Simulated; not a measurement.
## Phonon calculation, with input and output: SrCl₂ (part 1 of 2)

System: SrCl₂ (Fm-3m, 3 atoms in the cell).
Method: DFT PBEsol, scalar-relativistic, plane waves, PAW, no spin polarisation.

It belongs to a series of runs on one base structure; here: phonons by finite displacements.

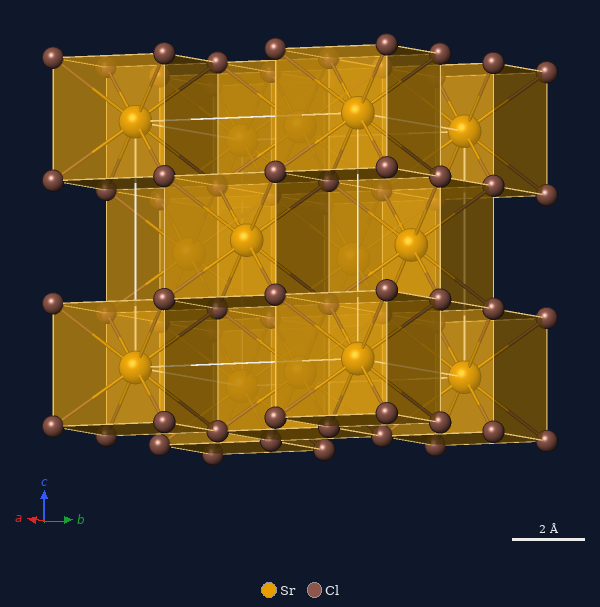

*The input geometry (polyhedral view of the cell 4 times as large as that of the calculation, set on its symmetry axes, seen at an oblique angle; polyhedra are completed across the faces of the cell). An atom can appear more than once, as a periodic image.*

Input
```yaml
crystal:
  lattice:
    - [0.0, 3.4536334143, 3.4536334143]
    - [3.4536334143, 0.0, 3.4536334143]
    - [3.4536334143, 3.4536334143, 0.0]
  atoms:
    - { symbol: Sr, position: [0.0, 0.0, 0.0] }
    - { symbol: Cl, position: [0.25, 0.25, 0.25] }
    - { symbol: Cl, position: [0.75, 0.75, 0.75] }
basis:
  ecutwfc: 420
  ecutrho_ratio: 4
kpoints:
  mp_grid: { grid: [6, 6, 6] }
hamiltonian:
  xc: pbesol
scf:
  occupations: { method: gaussian, width: 0.05 }
output: {}
phonons:
  method: fd
  supercell: [2, 2, 2]
  qpath:
    path:
      - [[0.0, 0.0, 0.0], [0.5, 0.0, 0.5], [0.625, 0.25, 0.625]]
      - [[0.375, 0.375, 0.75], [0.0, 0.0, 0.0], [0.5, 0.5, 0.5], [0.5, 0.25, 0.75], [0.5, 0.0, 0.5]]
    npoints: 6
  temperatures: { t_min: 0, t_max: 1000, t_step: 100 }
```

Launched with:
```bash
dft run input.yaml --threads 4 --pin off --max-ram 8192MiB --backend cpu --events-out ev --progress --plain --runs-dir out
```

The program's output
```
Warning: phonons: the dynamical matrix that this run interpolates holds no multipole term above the dipole-dipole one, and a site of this crystal is no centre of inversion, so its interpolated transverse optical and acoustic branches and sound speeds can stay off near Gamma, and the density of states and the thermodynamics with them. What a run solves at a wave vector of phonons.qpoints, Gamma apart, where the deck admits one, is free of this, and under fd what a larger phonons.supercell samples
Engine: dft, aarch64-unknown-linux-gnu
Pseudopotentials: kind: paw
Pseudopotential: Sr, paw, valence charge 10, recommended cutoff 420 eV (normal), Sr.paw
Pseudopotential: Cl, paw, valence charge 7, recommended cutoff 420 eV (normal), Cl.paw
Functional definition: PBEsol
  exchange = pbesol_x
  correlation = pbesol_c
Crystal: 24 atoms, lattice volume = 659.096 Å³
Basis set: ecut = 420 eV, 12939 PW (Γ), exchange–correlation on 144×144×144 points (8 copies of the dense FFT grid, shifted against one another)
Bands: 119, of which v1, the nominal top of the filled ones, is band 96 counted from 1 (95 counted from 0)
Symmetry: 384 space group operations
k-points: 4 of 27
Non-local potential: Sr, projectors of the file, l = 0: 3, l = 1: 2, l = 2: 2
Non-local potential: Cl, projectors of the file, l = 0: 2, l = 1: 2, l = 2: 2
PAW form: soft (Blöchl's): semilocal exchange-correlation on the pseudo side does not see the compensation charge
PAW frozen core: Sr, regenerated for the run's functional, and the local potential with it (the file was generated under x = pbe(κ = 0.804, μ = 0.2195149727645171), c = pbe(β = 0.06672455060314922))
PAW frozen core: Cl, regenerated for the run's functional, and the local potential with it (the file was generated under x = pbe(κ = 0.804, μ = 0.2195149727645171), c = pbe(β = 0.06672455060314922))
PAW one-centre angular grid: Sr, 110 points (default); XC on 64 Gauss nodes
PAW one-centre angular grid: Cl, 110 points (default); XC on 64 Gauss nodes
Initial density: handed on by an earlier stage of this run
Initial wavefunctions: those handed on with the density
Functional: x = pbesol(κ = 0.804, μ = 0.12345679012345678), c = pbesol(β = 0.046)
SCF iter   1: F=—  HF=-44970.940356 eV  |F-HF|=—  |Δ(HF+E_count)|=         —  Δρ=2.46e-8  dr2=2.23e-12  ethr=1.00e-12  ⟨swp⟩=3.0  Hψ=1181  notcnv=0
preconditioner: auto → Resta (q_TF=auto, 2.221 Å⁻¹)  ε∞=3.0  [insulator: Δε(μ)=5.254 eV  Ē_g=13.717 eV  σ=0.050 eV  W_gap=1.00  n_scr=112 (ndim 8)  ℏωp=19.2 eV  f_vac=0.081  D(μ)=0.00/eV (n_scr^D=0)  ε∞_Penn≈3.0]
SCF iter   2: F=-44970.940356 eV  HF=-44970.940356 eV  |F-HF|=0.00e0  |Δ(HF+E_count)|=  7.28e-12  Δρ=1.16e-8  dr2=5.49e-13  ethr=1.00e-12  ⟨swp⟩=3.0  Hψ=1126  notcnv=0
SCF 1 converged in 2 iterations: F = -44970.940356 eV  dr2 = 5.49e-13
  greatest PAW one-centre occupation: 0.986 electrons in one spin orbital (limit 2), on the Sr atom at site 21 (counted from 0), in its partial waves of l = 0
Crystal: 3 atoms, lattice volume = 82.387 Å³
Basis set: ecut = 420 eV, 1639 PW (Γ), exchange–correlation on 72×72×72 points (8 copies of the dense FFT grid, shifted against one another)
Bands: 16, of which v1, the nominal top of the filled ones, is band 12 counted from 1 (11 counted from 0)
Symmetry: 48 space group operations
k-points: 16 of 216
Initial density: read from a saved state, or passed on in memory by an earlier SCF of this step, an earlier step, the calling program or the single point that the run made first
Initial wavefunctions: pseudopotential atomic-orbital guess
iter 1 solved again at ethr=9.00e-8 eV; its pass at ethr=3.10e-3 eV (dr2=2.16e-5 eV) is discarded
SCF iter   1: F=—  HF=-5621.367538 eV  |F-HF|=—  |Δ(HF+E_count)|=         —  Δρ=5.78e-7  dr2=1.32e-10  ethr=9.00e-8  ⟨swp⟩=4.4  Hψ=2778  notcnv=0
eigensolver tolerance schedule: the retry pair's looser diagonalisation over-reported the residual by 163899.62 of it (diagonalisation noise at an unbounded share of the residual, at the tolerance the schedule requests for it); recorded, not acted on — ethr = c·dr2/N_el stays at c = 1.0e-1
preconditioner: auto → none  [insulator: Δε(μ)=5.254 eV  Ē_g=14.035 eV  σ=0.050 eV  W_gap=1.00  n_scr=14 (ndim 8)  ℏωp=19.2 eV  f_vac=0.081  D(μ)=0.00/eV (n_scr^D=0)  ε∞_Penn≈2.9]
SCF iter   2: F=-5621.367545 eV  HF=-5621.367545 eV  |F-HF|=4.09e-11  |Δ(HF+E_count)|=   6.25e-6  Δρ=3.30e-7  dr2=8.34e-11  ethr=1.00e-12  ⟨swp⟩=8.5  Hψ=1295  notcnv=0
SCF 2 converged in 2 iterations: F = -5621.367545 eV  dr2 = 8.34e-11
  greatest PAW one-centre occupation: 0.986 electrons in one spin orbital (limit 2), on the Sr atom at site 0 (counted from 0), in its partial waves of l = 0
k-points: 30 of 216 (irreducible under 8 space group operations, time reversal used)
iter 1 solved again at ethr=4.28e-8 eV; its pass at ethr=3.10e-3 eV (dr2=1.03e-5 eV) is discarded
SCF iter   1: F=—  HF=-5621.367545 eV  |F-HF|=—  |Δ(HF+E_count)|=         —  Δρ=2.03e-7  dr2=2.52e-11  ethr=4.28e-8  ⟨swp⟩=4.8  Hψ=4651  notcnv=0  defer=58
eigensolver tolerance schedule: the retry pair's looser diagonalisation over-reported the residual by 407552.43 of it (diagonalisation noise at an unbounded share of the residual, at the tolerance the schedule requests for it); recorded, not acted on — ethr = c·dr2/N_el stays at c = 1.0e-1
preconditioner: auto → none  [insulator: Δε(μ)=5.254 eV  Ē_g=14.035 eV  n_scr=14 (ndim 8)  ℏωp=19.2 eV  f_vac=0.081  ε∞_Penn≈2.9]
SCF iter   2: F=—  HF=-5621.367545 eV  |F-HF|=—  |Δ(HF+E_count)|=   6.63e-7  Δρ=2.68e-7  dr2=2.53e-11  ethr=1.00e-12  ⟨swp⟩=9.3  Hψ=2991  notcnv=0
SCF iter   3: F=-5621.367545 eV  HF=-5621.367545 eV  |F-HF|=9.09e-13  |Δ(HF+E_count)|=  3.64e-12  Δρ=1.60e-7  dr2=5.73e-12  ethr=1.00e-12  ⟨swp⟩=1.0  Hψ=1080  notcnv=0
SCF 3 converged in 3 iterations: F = -5621.367545 eV  dr2 = 5.73e-12
NSCF: frozen V_eff on 2 k-points
DFPT response loops at Γ: preconditioner auto → none (the input reference at scf.mixing.eps_inf says where Resta's filter doesn't serve); β = 0.50; Broyden in place of MSR1
Symmetry: 8 space group operations
k-points: 6 of 27 (time reversal used)
iter 1 solved again at ethr=1.06e-8 eV; its pass at ethr=3.10e-3 eV (dr2=2.04e-5 eV) is discarded
SCF iter   1: F=—  HF=-44970.939717 eV  |F-HF|=—  |Δ(HF+E_count)|=         —  Δρ=5.08e-5  dr2=3.26e-5  ethr=1.06e-8  ⟨swp⟩=3.0  Hψ=3064  notcnv=0  defer=7
SCF iter   2: F=—  HF=-44970.939763 eV  |F-HF|=—  |Δ(HF+E_count)|=   4.53e-5  Δρ=2.18e-5  dr2=4.71e-6  ethr=1.06e-8  ⟨swp⟩=2.0  Hψ=1138  notcnv=0  defer=7
SCF iter   3: F=—  HF=-44970.940344 eV  |F-HF|=—  |Δ(HF+E_count)|=   5.82e-4  Δρ=5.40e-6  dr2=1.66e-7  ethr=2.46e-9  ⟨swp⟩=2.0  Hψ=1128  notcnv=0  defer=7
SCF iter   4: F=—  HF=-44970.940344 eV  |F-HF|=—  |Δ(HF+E_count)|=  4.87e-10  Δρ=7.38e-7  dr2=4.43e-9  ethr=8.63e-11  ⟨swp⟩=2.0  Hψ=1106  notcnv=0  defer=7
SCF iter   5: F=—  HF=-44970.940344 eV  |F-HF|=—  |Δ(HF+E_count)|=   5.25e-9  Δρ=2.28e-7  dr2=4.93e-10  ethr=2.31e-12  ⟨swp⟩=2.0  Hψ=1119  notcnv=0  defer=7
SCF iter   6: F=—  HF=-44970.940344 eV  |F-HF|=—  |Δ(HF+E_count)|=   1.03e-9  Δρ=6.13e-8  dr2=5.32e-11  ethr=1.00e-12  ⟨swp⟩=2.0  Hψ=810  notcnv=0  defer=7
SCF iter   7: F=-44970.940344 eV  HF=-44970.940344 eV  |F-HF|=1.46e-11  |Δ(HF+E_count)|=  1.02e-10  Δρ=2.17e-8  dr2=5.25e-12  ethr=1.00e-12  ⟨swp⟩=6.5  Hψ=3294  notcnv=0
SCF 4 converged in 7 iterations: F = -44970.940344 eV  dr2 = 5.25e-12
Symmetry: 4 space group operations
k-points: 8 of 27 (time reversal used)
iter 1 solved again at ethr=1.77e-9 eV; its pass at ethr=3.10e-3 eV (dr2=3.39e-6 eV) is discarded
SCF iter   1: F=—  HF=-44970.940306 eV  |F-HF|=—  |Δ(HF+E_count)|=         —  Δρ=1.85e-5  dr2=1.39e-6  ethr=1.77e-9  ⟨swp⟩=3.4  Hψ=3651  notcnv=0  defer=8
SCF iter   2: F=—  HF=-44970.940347 eV  |F-HF|=—  |Δ(HF+E_count)|=   4.07e-5  Δρ=9.76e-6  dr2=4.03e-7  ethr=7.24e-10  ⟨swp⟩=2.2  Hψ=1243  notcnv=0  defer=8
SCF iter   3: F=—  HF=-44970.940347 eV  |F-HF|=—  |Δ(HF+E_count)|=   5.26e-8  Δρ=1.43e-6  dr2=1.44e-8  ethr=2.10e-10  ⟨swp⟩=2.4  Hψ=1339  notcnv=0  defer=8
SCF iter   4: F=—  HF=-44970.940347 eV  |F-HF|=—  |Δ(HF+E_count)|=   4.13e-9  Δρ=2.95e-7  dr2=4.80e-10  ethr=7.51e-12  ⟨swp⟩=2.1  Hψ=1379  notcnv=0  defer=8
SCF iter   5: F=—  HF=-44970.940347 eV  |F-HF|=—  |Δ(HF+E_count)|=  5.60e-10  Δρ=7.88e-8  dr2=6.74e-11  ethr=1.00e-12  ⟨swp⟩=2.5  Hψ=1228  notcnv=0  defer=8
SCF iter   6: F=-44970.940347 eV  HF=-44970.940347 eV  |F-HF|=1.46e-11  |Δ(HF+E_count)|=  5.82e-11  Δρ=1.89e-8  dr2=3.66e-12  ethr=1.00e-12  ⟨swp⟩=5.0  Hψ=4675  notcnv=0
SCF 5 converged in 6 iterations: F = -44970.940347 eV  dr2 = 3.66e-12
  greatest PAW one-centre occupation: 0.986 electrons in one spin orbital (limit 2), on the Sr atom at site 6 (counted from 0), in its partial waves of l = 0
SCF converged after 2 iterations
Free energy (F): -44970.940356 eV
Harris-Foulkes:  -44970.940356 eV  (|F-HF|=0.00e0)
Internal energy: -44970.940356 eV  (E = F + TS)
E sigma→0 (E₀):  -44970.940356 eV
Fermi energy:    5.942452 eV
--- Per-component energies (eV) ---
  E_band       = -1134.735994
  E_kinetic    = 4543.714929
  E_local      = -9309.070399  (includes V_loc(G=0)·N_el)
  E_nonlocal   = 2089.257009
  E_hartree    = 2539.155902
  E_xc         = -3077.647786
  E_vxc        = -3245.741568  (∫ρ·V_xc dr)
  E_paw        = -31425.704784  (= ΣΔE_a)
  E_vpaw       = -291.209316  (= ΣTr[D̂ρ^β])
  E_aug_tail   = 0.001502  (compensation charges beyond the density's cutoff)
  E_ewald      = -10332.976423
  E_core_change = 2.329693  (= ΣΔE_core)
  E_smearing   = -0.000000  (= −TS)
  E_closure    = -0.000000  (closes the sum)
  Σ components = -44970.940356   (vs F -44970.940356, Δ=0.00e0)
--- Forces (eV/Å), atoms counted from 1 ---
  atom   1  Sr     0.00000000    -0.00000000    -0.00000000
  atom   2  Cl     0.00000000    -0.00000000    -0.00000000
  atom   3  Cl     0.00000000    -0.00000000     0.00000000
  atom   4  Sr     0.00000000     0.00000000     0.00000000
  atom   5  Cl     0.00000000     0.00000000    -0.00000000
  atom   6  Cl     0.00000000    -0.00000000     0.00000000
  atom   7  Sr     0.00000000    -0.00000000    -0.00000000
  atom   8  Cl     0.00000000    -0.00000000    -0.00000000
  atom   9  Cl     0.00000000    -0.00000000    -0.00000000
  atom  10  Sr     0.00000000     0.00000000     0.00000000
  atom  11  Cl     0.00000000    -0.00000000     0.00000000
  atom  12  Cl     0.00000000    -0.00000000    -0.00000000
  atom  13  Sr     0.00000000    -0.00000000     0.00000000
  atom  14  Cl     0.00000000    -0.00000000     0.00000000
  atom  15  Cl     0.00000000    -0.00000000    -0.00000000
  atom  16  Sr     0.00000000     0.00000000    -0.00000000
  atom  17  Cl     0.00000000    -0.00000000     0.00000000
  atom  18  Cl     0.00000000    -0.00000000     0.00000000
  atom  19  Sr     0.00000000     0.00000000    -0.00000000
  atom  20  Cl     0.00000000     0.00000000     0.00000000
  atom  21  Cl     0.00000000    -0.00000000    -0.00000000
  atom  22  Sr     0.00000000     0.00000000    -0.00000000
  atom  23  Cl     0.00000000    -0.00000000    -0.00000000
  atom  24  Cl    -0.00000000    -0.00000000    -0.00000000
  max |Σ_I F_I| component: 9.09e-18 eV/Å
--- Band table (eV) ---
```

The PBEsol phonon run behind this needed 37 s of wall time on 4 threads of Arm Neoverse V1, with a peak memory of 1.9 GiB. The host was shared with other jobs. The program was a development build.
